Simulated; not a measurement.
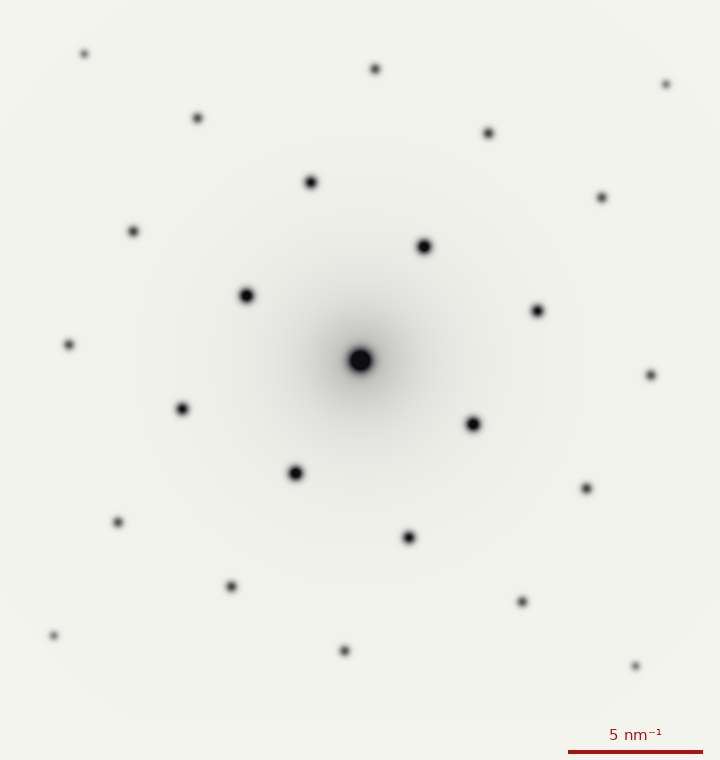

Kinematic zone-axis pattern, calculated for 200 keV electrons with B = 0.3 Å².

Phase: Mo, space group Fd-3m (No. 227), a = 5.790 Å. Structure: the geometry relaxed with DFT, BLYP, plane waves (420 eV) with PAW, scalar-relativistic; the starting structure was generated, so it need not be a known form of this composition.

### Which low-index zone axis gives this pattern?

The spots form a square net with both shortest vectors at d = 2.05 Å, 90.0° apart. They index as 2 -2 0 and 2 2 0, so the zone axis is [001] (or an equivalent direction of <001>).

### Which reflections of this zone are missing, and why?

The lattice centring (F) removes all reflections that break h + k = 2n, h + l = 2n; a glide plane extinguishes reflections such as 2 -4 0, 2 4 0, 4 -2 0; a screw axis and a glide plane both extinguish reflections such as 0 2 0, 2 0 0, 0 6 0.

### List the strongest reflections.

Strongest reflections with d > 0.80 Å, one of each family (|F|² from tabulated Gaussian fits of the electron scattering factors, times a small damping for the curvature of the Ewald sphere):

```tsv
hkl	d (Å)	I (strongest = 100)
2 2 0	2.047	100
4 0 0	1.447	47
4 4 0	1.024	18
6 2 0	0.915	13
```

Timing: the BLYP relaxation behind this (2 atoms in its input) took 1.9 s of wall time on 2 threads of AMD EPYC 9R45 (Zen 5). Command: `dft run input.yaml --threads 2 --pin off --max-ram 5120MiB --backend cpu --events-out ev --progress --plain --runs-dir out`. The host was shared, so the time is rough. The program was a development build.
